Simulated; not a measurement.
Given this structure:

```cif
data_structure
_symmetry_space_group_name_H-M 'P 1'
_symmetry_Int_Tables_number 1
_cell_length_a 8.8690
_cell_length_b 5.4930
_cell_length_c 4.8490
_cell_angle_alpha 90.000
_cell_angle_beta 90.000
_cell_angle_gamma 90.000
_cell_volume 236.23
loop_
_atom_site_label
_atom_site_type_symbol
_atom_site_fract_x
_atom_site_fract_y
_atom_site_fract_z
_atom_site_occupancy
Si1 Si 0.17574 0.84715 0.72379 1
Si2 Si 0.82426 0.15285 0.22379 1
Si3 Si 0.82426 0.84715 0.72379 1
Si4 Si 0.17574 0.15285 0.22379 1
N1 N 0.21411 0.87461 0.37656 1
N2 N 0.78589 0.12539 0.87656 1
N3 N 0.78589 0.87461 0.37656 1
N4 N 0.21411 0.12539 0.87656 1
O1 O 0.50000 0.27553 0.78330 1
O2 O 0.50000 0.72447 0.28330 1
Si5 Si 0.67574 0.34715 0.72379 1
Si6 Si 0.32426 0.65285 0.22379 1
Si7 Si 0.32426 0.34715 0.72379 1
Si8 Si 0.67574 0.65285 0.22379 1
N5 N 0.71411 0.37461 0.37656 1
N6 N 0.28589 0.62539 0.87656 1
N7 N 0.28589 0.37461 0.37656 1
N8 N 0.71411 0.62539 0.87656 1
O3 O 0.00000 0.77553 0.78330 1
O4 O 0.00000 0.22447 0.28330 1
```

**Describe what this structure looks like.**

It has the composition Si$_{2}$N$_{2}$O. It is base-centred orthorhombic, space group Cmc2_1 (No. 36). Content of the cell: 8 Si, 8 N, 4 O (Z = 4). Each Si has three N and one O in a distorted tetrahedral arrangement (1.72 to 1.73 Å to N, 1.63 Å to O). N bonds to three Si in a trigonal planar arrangement at 1.72 to 1.73 Å. The O atoms are each bonded to two Si in a bent arrangement at 1.63 Å. The bonds build a three-dimensional framework.

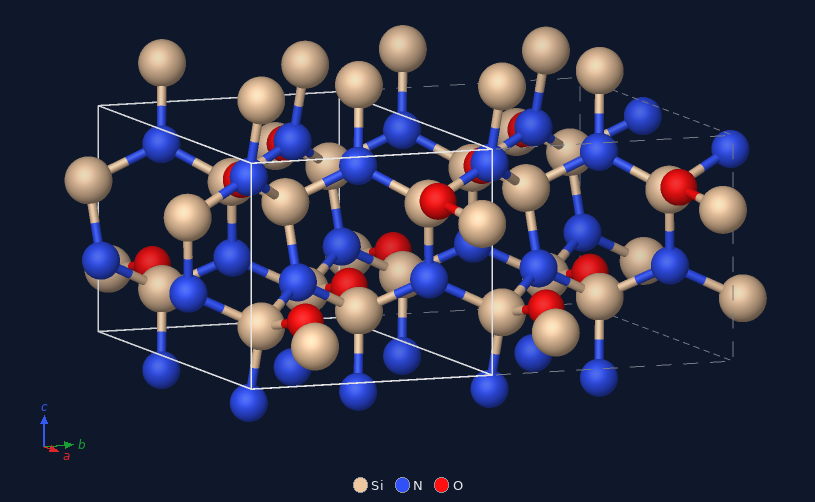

Ball-and-stick drawing of the structure, looking slightly off an axis. A 1×2×1 array of cells is drawn; the conventional unit cell has the solid edges. Atoms outside the box are added where they are bonded to one inside. Colours: silicon light orange, nitrogen blue, oxygen red.

It goes back to a structure as deposited in the Crystallography Open Database. Earlier steps of the study may have refined or changed the cell and positions. It went into a calculation with the program.

Timing: the run behind this (10 atoms in its input) took 7.2 s of wall time on 4 threads of Intel Xeon Platinum 8488C (Sapphire Rapids), with a peak memory of 0.58 GiB. Command: `dft run input.yaml --threads 4 --pin off --max-ram 8192MiB --backend cpu --events-out ev --progress --plain --runs-dir out`. The host was shared with other jobs. The program was a development build.
